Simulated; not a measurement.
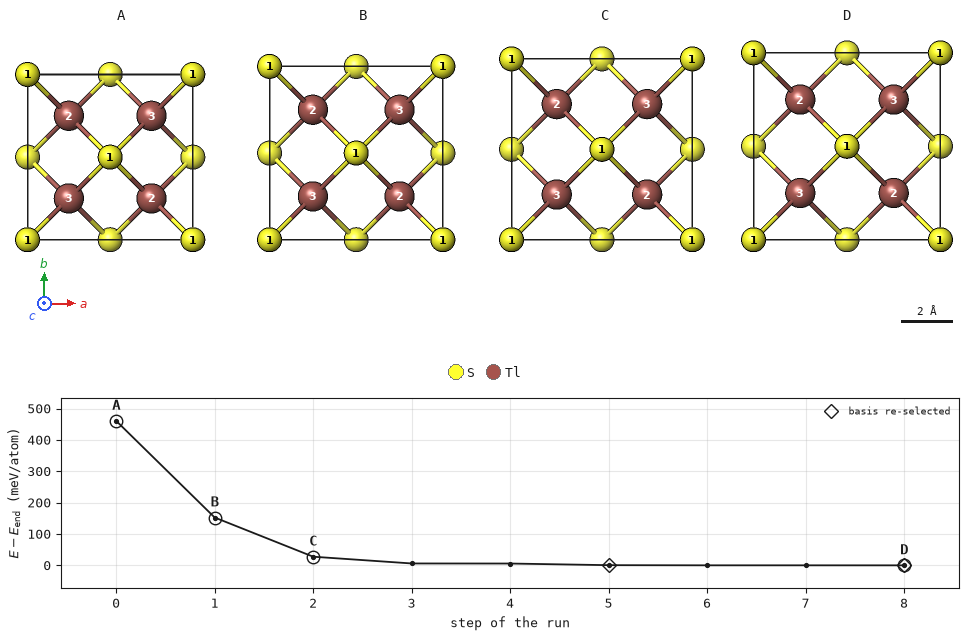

Frames of a relaxation of a crystal of Tl$_{2}$S (a generated structure, set up in Fm-3m), marked on the history of the run. Style: ball-and-stick. Shown: the conventional cell (4 times the calculation's cell), along the c axis. Lengths and directions refer to the drawn axes.

Case: cell and atoms relaxed from a first guess.

All numbers below come from an electronic-structure code, DFT, PBE, PAW with the program's default frozen-core files, scalar-relativistic. Settings: plane-wave cutoff 420 eV; k-point mesh 10 × 10 × 10; occupations fermi dirac; smearing width 0.05 eV; no spin polarisation; cell and atoms relaxed; force threshold 0.005 eV/Å; at most 80 steps.

> What happens along the run?

After 6 accepted moves (8 points after the start) the energy has fallen by 461 meV per atom. All forces vanish by symmetry, so only the cell relaxes. The pressure goes from 20.32 to 0.01 GPa. The SCF was repeated twice at an unchanged geometry on a basis and grid sized afresh for the cell, which shifted the energy by 5.2 meV per atom at most. The atoms keep their places relative to the cell (all moves are under 0.005 Å). Cell: a = b = c 6.519 → 7.372 Å (+13.1 %). Volume +44.6 %. Some distances before and after: S1–Tl2 2.823 → 3.192 Å. The space group stays Fm-3m (No. 225). Energy changes below include the shifts from bases selected anew. From step 0 to 1: volume +15.3 %, energy −308 meV per atom. From step 1 to 2: volume +13.5 %, energy −125 meV per atom. From step 2 to 8: volume +10.4 %, energy −27.6 meV per atom.

Cost: the run behind this (3 atoms in its input) took 31 s on one thread of Arm Neoverse V2, with a peak memory of 0.4 GiB. Command: `dft run input.yaml --threads 1 --pin off --max-ram 4096MiB --backend cpu --events-out ev --progress --plain --runs-dir out`. The host was shared with other jobs. The program was a development build.
